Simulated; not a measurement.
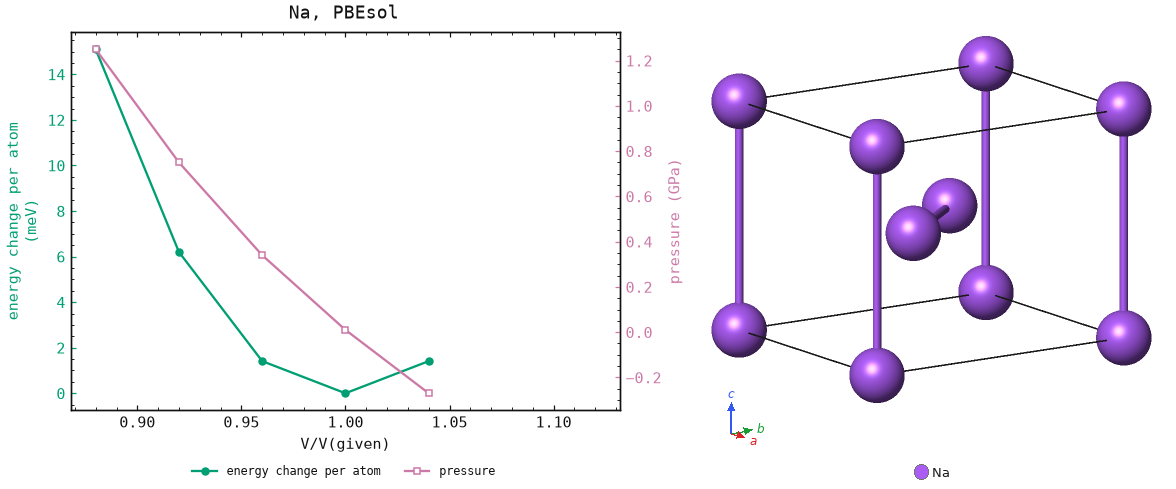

Plotted: energy change per atom and pressure against V/V(given) for Na, space group P6/mmm (No. 191). The conventional cell is drawn beside the plot.

Cell as given: a = 5.986 Å, b = 5.986 Å, c = 3.540 Å, α = 90.00°, β = 90.00°, γ = 120.00°; 3 atoms.

How it was computed, with an electronic-structure code: plane-wave DFT, scalar-relativistic PAW made under PBE with cores redone for the functional, no dispersion; the given relaxed cell is scaled uniformly, energy at zero smearing counts from the unscaled cell, pressure at the given Fermi-Dirac smearing is positive in compression. Level: PBEsol, no spin polarisation.

wave cutoff 420 eV; smearing width 0.1 eV; k mesh 7×7×10.

V(given) is 36.62 Å³/atom.

The points at V/V(given) 1.08 and 1.12 are left out of the plot. What values does the calculation give there?

| V/V(given) | energy change per atom (meV) | pressure (GPa) |
| --- | --- | --- |
| 1.08 | 5.15 | −0.51 |
| 1.12 | 10.84 | −0.70 |

Cost: 7 timed runs behind this (PBEsol equation of state; inputs of 3 atoms) took 1.5 to 2.9 s of wall time each (median 1.8 s), on 2 threads (processor not recorded). The program was a development build.
